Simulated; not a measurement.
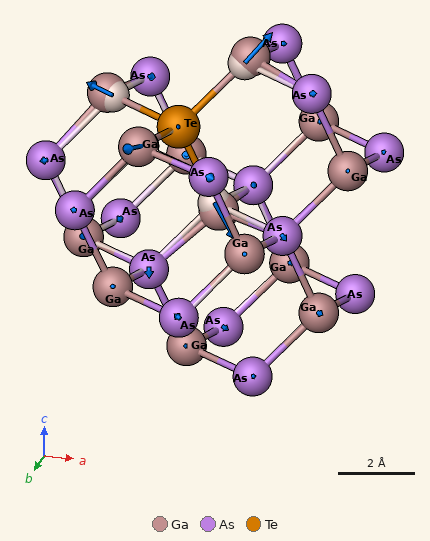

This is a relaxation of a defect cell of composition Ga$_{32}$As$_{31}$Te. The starting structure is drawn faded, the final one solid; blue arrows show the displacements, 5 times their true length.

A ball-and-stick model of the atoms within 5.0 Å of the atom that moves most (axes of the cell of the calculation (origin shifted)), seen from a free direction.

Computed with an electronic-structure code, DFT, PBEsol, PAW, plane waves. (plane-wave cutoff 420 eV; k-point mesh 1 × 1 × 1; mesh shifted by (0.25, 0.25, 0.25); collinear spin; atoms relaxed in a fixed cell; force threshold 0.03 eV/Å; at most 80 steps)

**Which element moves most?**

Gallium: up to 0.24 Å, against 0.07 Å for arsenic.

**Describe the change and its energy.**

A Ga atom moves most: 0.24 Å along [1 1 −1]. By element the largest moves are Ga 0.24 Å, As 0.07 Å, Te 0.02 Å. The cell doesn't change. Some distances before and after: Ga–Te 2.430 → 2.670 Å, Ga–Te 2.496 → 2.669 Å, As–Ga 2.381 → 2.450 Å, As–Ga 2.493 → 2.432 Å. Bond angles that change, for instance: Ga–As–Ga 109.7° → 103.8°, As–Ga–Te 110.2° → 104.8°, As–Ga–As 108.4° → 113.7°. After 4 geometry steps the energy has fallen by 1.324 eV per cell of the calculation. The largest force component goes from 1.8 to 0.0042 eV/Å.

The PBEsol relaxation behind this (64 atoms in its input) took 7.4 s on one NVIDIA GB200 GPU, with 8 threads of Arm Neoverse V2. Launch command: `dft run in.yaml --threads 8 --pin off --max-ram 118750MiB --runs-dir r --events-out ev --progress --plain --backend cuda --devices 0, --max-vram 170GiB`. The host was shared, so the time is rough. The program was a development build.
